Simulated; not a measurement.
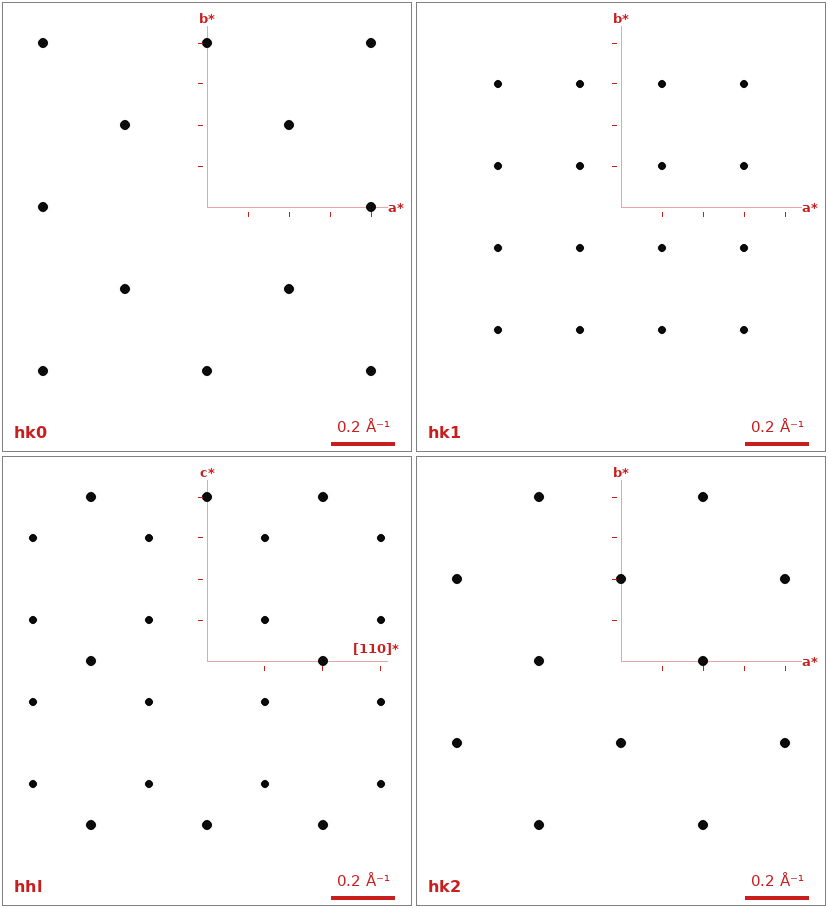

Simulated precession-type sections (neutrons; kinematic intensities, B = 0.5 Å²). The ticks mark integer indices of the conventional cell.

> What cell do the layers give?

a* = 0.132, b* = 0.132, c* = 0.132 Å⁻¹; the cell is cubic with a = 7.58 Å.

> Which reflection conditions do the layers show?

Reflections are present only under these conditions. hkl: h + k = 2n, h + l = 2n; hk0: h = 2n, h + k = 4n; hhl: h + l = 2n; h00: h = 4n. The lattice is face-centred (F). Further gaps, such as 2 2 2, 4 4 2, come from atoms on special positions, not from the group's general conditions.

> Which space groups fit?

The intensities have Laue symmetry m-3m (the hk0 layer shows 4mm, hk1 shows 4mm). With these conditions only Fd-3m (No. 227) fits. The compound is Ba. Structure: coordinates from a relaxation with DFT, r2SCAN, plane waves (500 eV) with PAW, scalar-relativistic; the starting structure was generated, so it need not be a known form of this composition.

Run time: the r2SCAN relaxation behind this (2 atoms in its input) took 71 s (wall time) on one thread of Intel Xeon Platinum 8259CL (Skylake/Cascade Lake). Command: `dft run input.yaml --threads 1 --pin off --max-ram 3584MiB --backend cpu --events-out ev --progress --plain --runs-dir out`. The host was shared, and the program was a development build.
